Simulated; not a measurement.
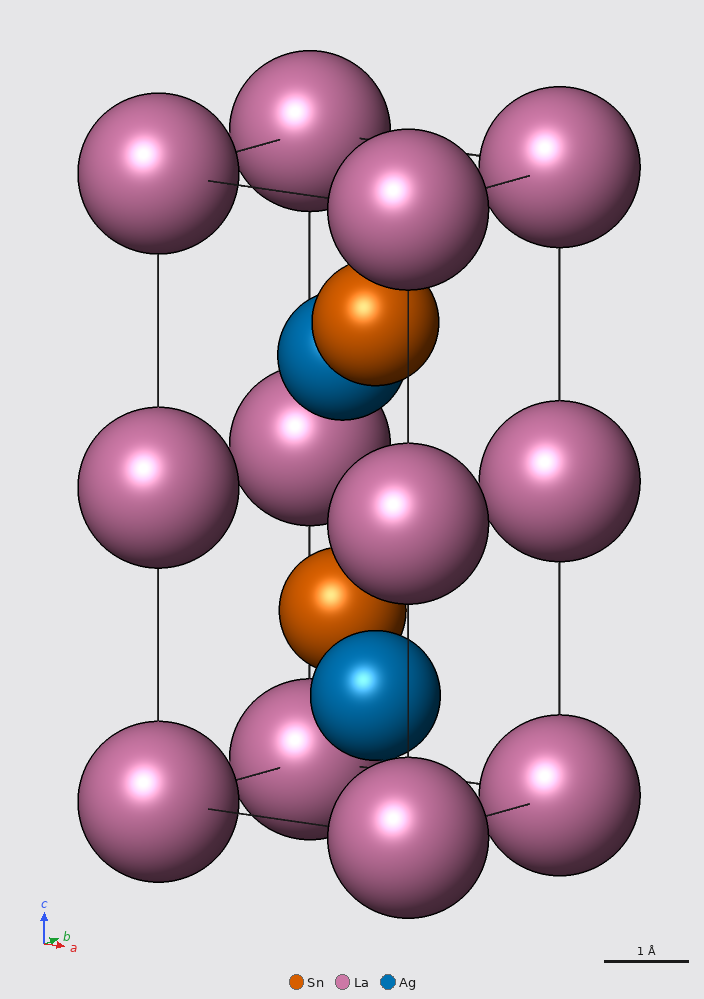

Spheres-only representation of a periodic structure, projected slightly off an axis. The simulation cell is outlined; an atom on or near a face, edge or corner is repeated at each equivalent position.

```xyz
6
Lattice="4.8481 0.0000 0.0000 -2.4240 4.1986 0.0000 0.0000 0.0000 7.5645" Properties=species:S:1:pos:R:3 pbc="T T T"
Sn   -0.0002    2.7992    2.1105
Sn    2.4238    1.3994    5.8927
La    0.0000    0.0000    0.0000
La    0.0000    0.0000    3.7822
Ag   -0.0002    2.7992    5.1817
Ag    2.4238    1.3994    1.3994
```

Run with an electronic-structure code, DFT, PAW plane waves, PBE and these settings: wavefunction cutoff 420 eV, Brillouin-zone sampling on an 8×8×5 mesh, Gaussian smearing of 0.13 eV, no spin polarisation.

### What are the atomic charges by Bader's partition?

La +1.34 e; Ag -0.69 e; Sn -0.65 e.

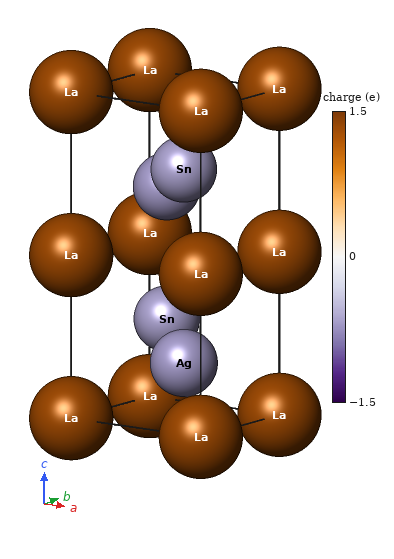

The atoms coloured by those charges.

About the cell: it is a generated cell, made by putting these elements into a known structure type (the compound may or may not exist in this form), and it is unrelaxed. A calculation with the program used it as input.

The run behind this (6 atoms in its input) took 1.7 min of wall time on one thread (processor not recorded). The program was a development build.
